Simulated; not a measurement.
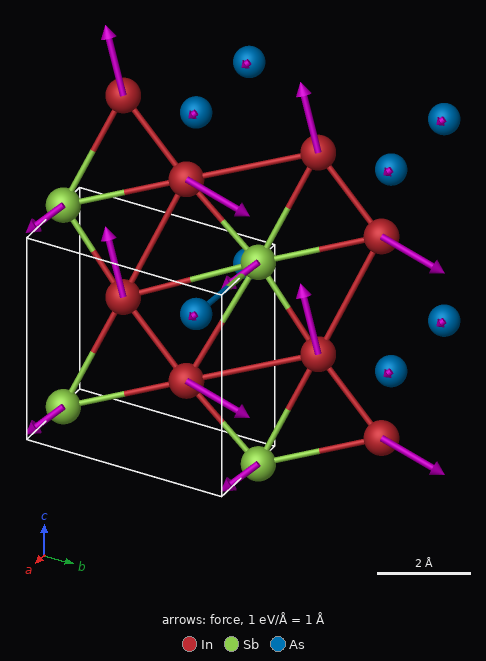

Starting geometry of solid In2SbAs (a generated structure, set up in Amm2) (coarse preliminary run) with the computed forces as purple arrows. A ball-and-stick model of the cell of the calculation, repeated 1 × 2 × 2 with one cell outlined, seen slightly off an axis.

Method: DFT PBE, scalar-relativistic, plane waves, PAW. Set-up: plane-wave cutoff 420 eV; k-point mesh 4 × 4 × 4; occupations gaussian; smearing width 0.1 eV; no spin polarisation; cell and atoms relaxed; force threshold 0.04 eV/Å; at most 70 steps.

### What follows when this structure is relaxed?

It isn't relaxed: the largest force vector, on In atoms, is 1.60 eV/Å. The final displacements have little in common with the starting forces (cosine between the two patterns 0.26). After 16 accepted moves (19 points after the start) the energy has fallen by 1758 meV per atom. Largest force component: 1.5 eV/Å at the start, 0.018 eV/Å at the end. Pressure: 25.11 GPa at the start and −0.04 GPa at the end. The line search rejected the trial step at point 12 of the run, counted from 0. At 2 points the geometry stayed and the basis and grid were re-selected for the new cell (energy shift of 53.0 meV per atom at most each time). The As atom moves most relative to the cell: 0.63 Å along [0 −1 −1]. By element the largest moves are As 0.63 Å, Sb 0.27 Å, In 0.23 Å. The volume changes by +5.1 %, with a 5.986 → 3.949 Å (−34.0 %), b = c 4.430 → 5.751 Å (+29.8 %), α 104.4° → 113.8°. Near-neighbour distances that change, for instance: In–In 2.268 → 3.395 Å, As–In 3.716 → 2.947 Å, In–Sb 2.372 → 3.132 Å, In–Sb 3.097 → 3.823 Å. Bonds break: In–In (2.27 → 3.40 Å). Bond angles that change, for instance: As–Sb–As 143.3° → 88.0°, Sb–As–Sb 143.3° → 88.0°, In–Sb–As 106.7° → 128.2°. The space group stays Amm2 (No. 38).

Run time: the PBE cell relaxation behind this (4 atoms in its input) took 2.8 min of wall time on one thread of Intel Xeon at 2.7 GHz, with a peak memory of 0.44 GiB. Command: `dft run input.yaml --threads 1 --pin off --max-ram 2560MiB --backend cpu --events-out ev --progress --plain --runs-dir out`. The host was shared, so the time is rough. The program was a development build.
